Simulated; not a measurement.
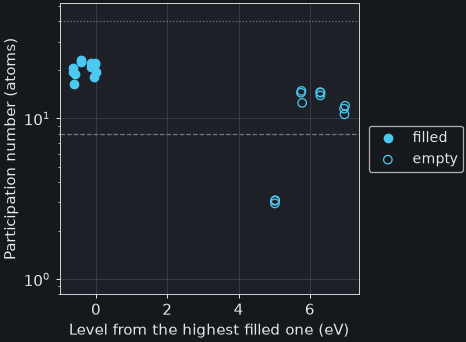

Levels near the gap of a 40-atom cell against the number of atoms over which each spreads (dotted: all atoms; dashed: a fifth of them). Host BaZrO₃ with Ti on a site of Zr.

The material is Ba₈TiZr₇O₂₄ (defect cell), 40 atoms in the cell.

Level of theory: DFT, HSE06, PAW, plane waves, one k point, (0.25, 0.25, 0.25), 420 eV cutoff.

Which of these levels are localised (under the dashed line)?

3 of the 24 levels shown spread over less than a fifth of the cell: 5.02 eV (empty, over about 3 atoms, mostly Ti), 5.02 eV (empty, over about 3 atoms, mostly Ti) and 5.03 eV (empty, over about 3 atoms, mostly Ti).

How far apart are the highest filled and the lowest empty level?

The lowest empty level lies 5.02 eV above the highest filled one.

One k point in a finite cell, so levels carry errors of tenths of an eV.

Cost: the HSE06 single point behind this (40 atoms in its input) needed 68 s on 8 threads of Intel Xeon Platinum 8488C. The host was shared with other jobs. The program was a development build.
